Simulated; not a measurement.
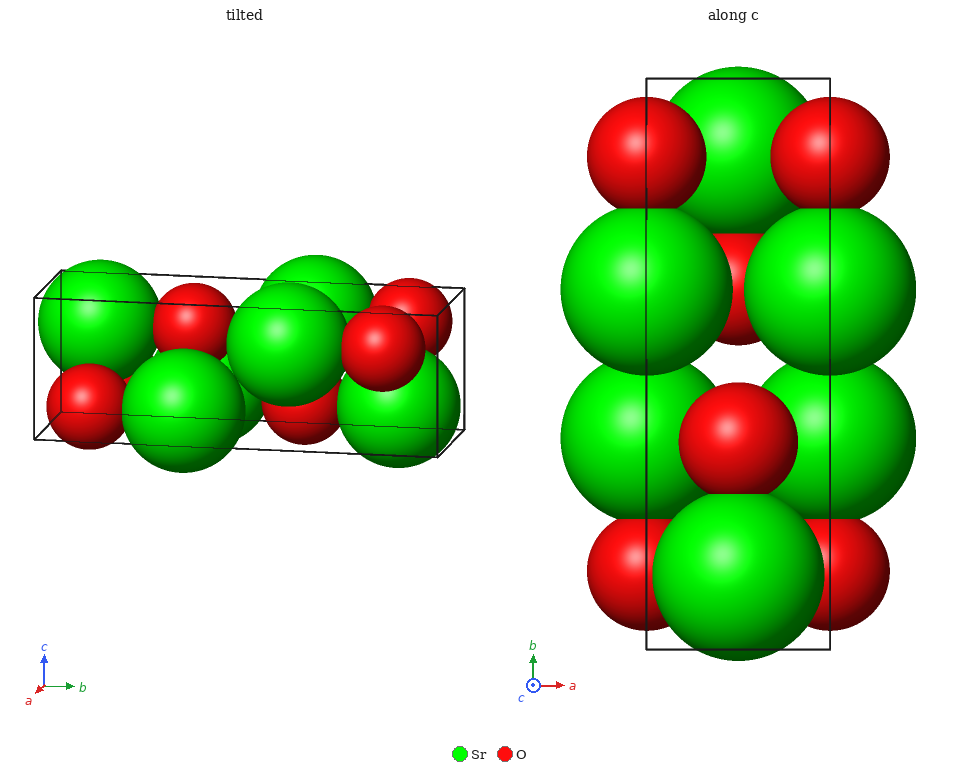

Shown here is a space-filling view of the crystal, taken slightly off an axis and along the c axis. The conventional unit cell is outlined; an atom on or near a face, edge or corner is repeated at each equivalent position.

SrO, space group Cmcm (No. 63), a = 3.41 Å, b = 10.61 Å, c = 3.73 Å, α = 90.00°, β = 90.00°, γ = 90.00°.

All computed values are from the program, DFT, r2SCAN+rVV10, plane waves, PAW. Settings: plane waves up to 500 eV, k-points about 0.29 Å⁻¹ apart, Fermi-Dirac smearing of 0.03 eV, no spin polarisation.

Question: What is the electronic character?

Answer: An insulator at this level, with a gap of 3.97 eV, direct.

The starting point was a structure type filled with these elements by a generator (whether the compound takes this form wasn't checked). It is drawn as it came out of a relaxation with DFT, r2SCAN+rVV10, plane waves, PAW.

The r2SCAN+rVV10 relaxation behind this (4 atoms in its input) took 87 s of wall time on 2 threads of Arm Neoverse V2, with a peak memory of 0.78 GiB. The host was shared, and the program was a development build.
